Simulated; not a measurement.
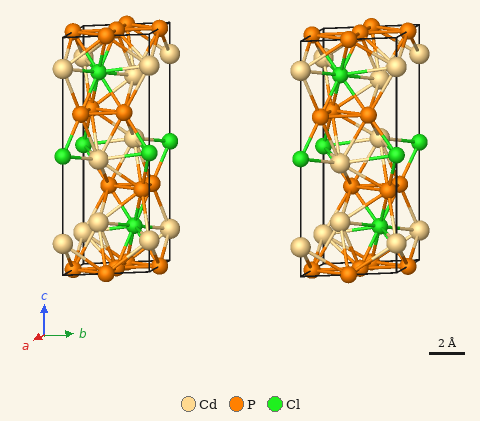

Two geometries of solid Cd2P3Cl (built on the Hf2Al3Cu-166 type type), drawn at one scale. One is the start of a relaxation, the other its converged end. A ball-and-stick model of the conventional cell (3 times the calculation's cell), seen slightly off an axis. Lengths and directions refer to the drawn axes.

Theory: DFT, PBEsol, plane waves, PAW. (plane-wave cutoff 420 eV; k-point mesh 4 × 4 × 4; occupations fermi dirac; smearing width 0.03 eV; no spin polarisation; cell and atoms relaxed; force threshold 0.01 eV/Å; at most 120 steps)

**Which one is relaxed?**

The left one is the relaxed one. The largest moves relative to the cell, 0.10 Å, are those of Cd atoms. P and Cl stay in place. The volume changes by −17.9 %, with a = b 5.835 → 5.258 Å (−9.9 %), c 13.825 → 13.977 Å (+1.1 %). Near-neighbour distances that change, for instance: Cd–Cl 3.418 → 3.074 Å, P–P 2.918 → 2.629 Å, Cd–P 3.390 → 3.215 Å, Cd–P 3.338 → 3.193 Å. The space group stays R-3m (No. 166). Over 6 accepted moves (7 points after the start) the energy falls by 157 meV per atom. The largest force component goes from 0.017 to 0.0012 eV/Å. The pressure goes from −8.62 to −0.02 GPa. At 1 point the geometry stayed and the basis and grid were re-selected for the new cell (energy shift of 0.4 meV per atom at most each time). Cost: 9.8 s on 2 threads of Intel(R) Xeon(R) 6975P-C (Granite Rapids) (shared host), peak memory 0.49 GiB.
